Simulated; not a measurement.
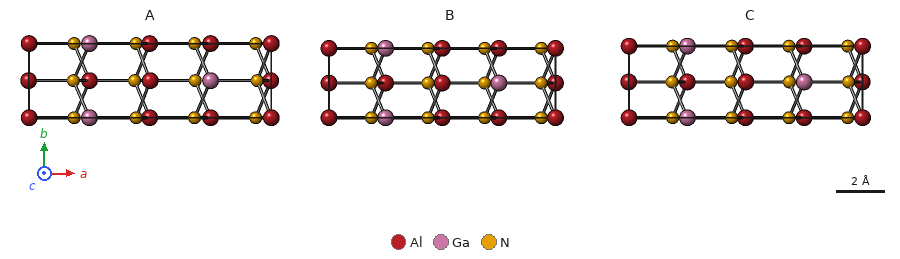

3 geometries from one relaxation of solid Al₃GaN₄ (a generated structure, set up in Cm), in shuffled order. The picture is a ball-and-stick view of the conventional cell (2 times the calculation's cell), seen along the c axis. Lengths and directions refer to the drawn axes.

These are results of DFT, PBE, plane waves, PAW, not measurements. Settings: plane-wave cutoff 420 eV; k-point mesh 8 × 8 × 6; occupations fermi dirac; smearing width 0.02 eV; no spin polarisation; cell and atoms relaxed; force threshold 0.005 eV/Å.

> Order the frames from highest to lowest energy.

B, C, A. They are steps 0, 1, 9, at +2.481 eV per cell of the calculation, +0.708 eV per cell of the calculation relative to the last. The largest move relative to the cell is that of an N atom, 0.058 Å along [−1 0 −3]. Largest moves by element: N 0.058 Å, Al 0.016 Å, Ga 0.001 Å. The volume changes by +22.1 %, with a 9.740 → 10.412 Å (+6.9 %), b 2.937 → 3.140 Å (+6.9 %), c 5.086 → 5.434 Å (+6.8 %). Some distances before and after: Ga–N 1.798 → 1.977 Å, Ga–N 1.798 → 1.957 Å, Al–N 1.798 → 1.917 Å, Al–N 1.798 → 1.894 Å. Bond angles that change, for instance: N–Ga–N 109.5° → 106.7°, Ga–N–Ga 109.5° → 106.7°, Al–N–Al 109.5° → 112.1°. The space group stays Cm (No. 8). The energy falls by 2.481 eV per cell of the calculation in 7 accepted moves (9 points after the start). Largest force component: 1.8 eV/Å at the start, 0.0012 eV/Å at the end. Pressure: 56.62 GPa at the start and 0.01 GPa at the end. At 2 points the geometry stayed and the basis and grid were re-selected for the new cell (energy shift of 0.126 eV per cell of the calculation at most each time). Cost: 61 s on 4 threads of Arm Neoverse V1, with other jobs on the host, peak memory 0.56 GiB.
